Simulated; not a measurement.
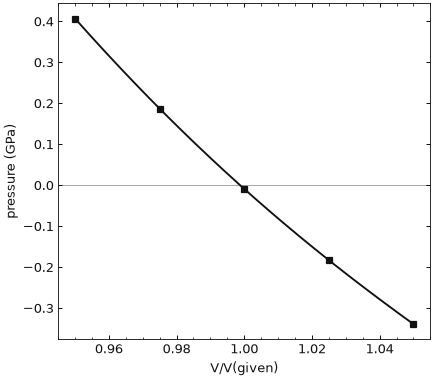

Method: periodic Kohn-Sham DFT of a crystal at fixed atoms, scaled to the stated factor times the given cell; pressure positive in compression. Level: PBE.

- method: frozen-core PAW
- relativity: scalar
- k mesh: 13×13×13
- occupations: Fermi–Dirac
- smearing width: 0.05 eV
- wave cutoff: 420 eV
- PAW set: soft_2

Cell as given: a = 3.950 Å, b = 3.950 Å, c = 3.950 Å, α = 90.00°, β = 90.00°, γ = 90.00°; 1 atom.

Pressure against V/V(given) for Ba, space group Pm-3m (No. 221).

V(given) is 61.64 Å³/atom.

The pressure falls from 0.407 GPa at V/V(given) 0.950 to −0.339 GPa at 1.050, and changes sign near 0.999. The volume at zero pressure from a fit of the pressures is 61.6 Å³/atom. The bulk modulus from that fit is 7.45 GPa.

Keep in mind: no spin-orbit coupling on heavy atoms; small gap, it may come from the mesh.

One of the inputs:
```
crystal:
  lattice:
    - [3.9501679661, 0.0, 0.0]
    - [0.0, 3.9501679661, 0.0]
    - [0.0, 0.0, 3.9501679661]
  atoms:
    - { symbol: Ba, position: [0.0, 0.0, 0.0] }
kpoints:
  mp_grid: { grid: [13, 13, 13] }
  band_path:
    path:
      - [0.0, 0.0, 0.0]
      - [0.0, 0.5, 0.0]
      - [0.5, 0.5, 0.0]
      - [0.0, 0.0, 0.0]
      - [0.5, 0.5, 0.5]
      - [0.0, 0.5, 0.0]
      - [0.5, 0.5, 0.5]
      - [0.5, 0.5, 0.0]
    npoints: 14
scf:
  occupations: { method: fermi_dirac, width: 0.05 }
hamiltonian:
  xc: pbe
  pseudopotentials: { kind: paw }
output:
  forces: true
  stress: true
  eigenvalues: true
  efg: { contact_densities: true }
  populations: true
  bader: true
  dos: { projected: true, de: 0.2, e_range: [-14, 8] }
  write_density: true
  write_potential: true
  elf: true
  volumetric_format: npy
```

Run as:
```bash
dft run input.yaml --threads 1 --pin off --max-ram 2048MiB --backend cpu --events-out ev --progress --plain --runs-dir out
```

Timing: 5 timed runs behind this took 4.9 to 9.4 s of wall time each (median 5.2 s), on one thread of Arm Neoverse V1. The hosts were shared, and the program was a development build.
